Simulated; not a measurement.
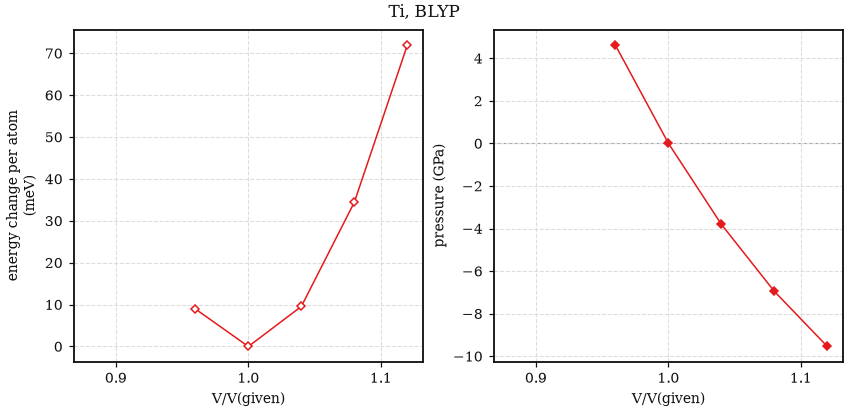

The figure shows the energy change per atom and pressure against V/V(given) for Ti, space group P6/mmm (No. 191).

Cell as given: a = 4.615 Å, b = 4.615 Å, c = 2.856 Å, α = 90.00°, β = 90.00°, γ = 120.00°; 3 atoms.

Method: plane-wave DFT, scalar-relativistic PAW made under PBE with cores redone for the functional, no dispersion; the given relaxed cell is scaled uniformly, energy at zero smearing counts from the unscaled cell, pressure at the given Fermi-Dirac smearing is positive in compression. Level: BLYP, no spin polarisation.

```json
{"setting": "wave cutoff", "value": "420 eV"}
{"setting": "smearing width", "value": "0.1 eV"}
{"setting": "k mesh", "value": "9×9×12"}
```

V(given) is 17.56 Å³/atom.

The points at V/V(given) 0.88 and 0.92 are left out of the plot. What values does the calculation give there?

| V/V(given) | energy change per atom (meV) | pressure (GPa) |
| --- | --- | --- |
| 0.88 | 98.70 | 16.96 |
| 0.92 | 40.31 | 10.21 |

Time and hardware: 7 timed runs behind this (BLYP equation of state; inputs of 3 atoms) took 2.2 to 4.5 s of wall time each (median 3.4 s), on 2 threads (processor not recorded). The program was a development build.
